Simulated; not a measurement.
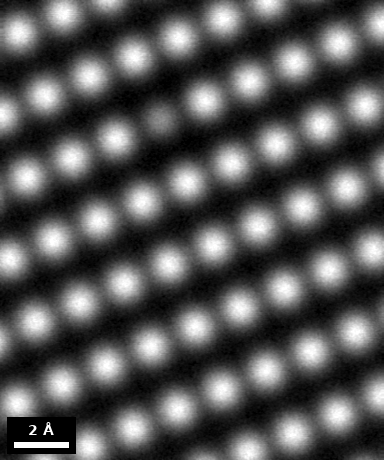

Dark-field STEM-like image of Ru (Pm-3m, No. 221) along [110]. Simulation: incoherent imaging, intensity Z^1.7 per atom, probe width 1.04 Å, thin sample. The probe carries 25 % of its weight in a tail 2.5 times as wide. The display is stretched by a gamma of 0.8; percentages refer to the linear signal. Shot noise and a slight drift were added.

The sample is 2 repeats (7.0 Å) thick. One point defect was put into the perfect crystal, without relaxing the atoms around it. Brightness is counted from the darkest point of the image. Host structure: the geometry given to an electronic-structure calculation, possibly off equilibrium; the starting structure was generated, so it need not be a known form of this composition.

**Where is the defect (in Å from the left and the top edge), and what does its contrast suggest?**

At about 6 Å from the left and 4 Å from the top. The column is dimmer, which points to a vacancy or a lighter atom. The column holds 2 atoms (Ru) through the sample, and one Ru atom is missing, so its peak drops to about 45 % of that of its equals.

A run of the calculation behind this needed 8.6 s of wall time on 2 threads of Intel Xeon Platinum 8488C (Sapphire Rapids), with a peak memory of 0.45 GiB. Command: `dft run input.yaml --threads 2 --pin off --max-ram 6144MiB --backend cpu --events-out ev --progress --plain --runs-dir out`. The host was shared, and the program was a development build.
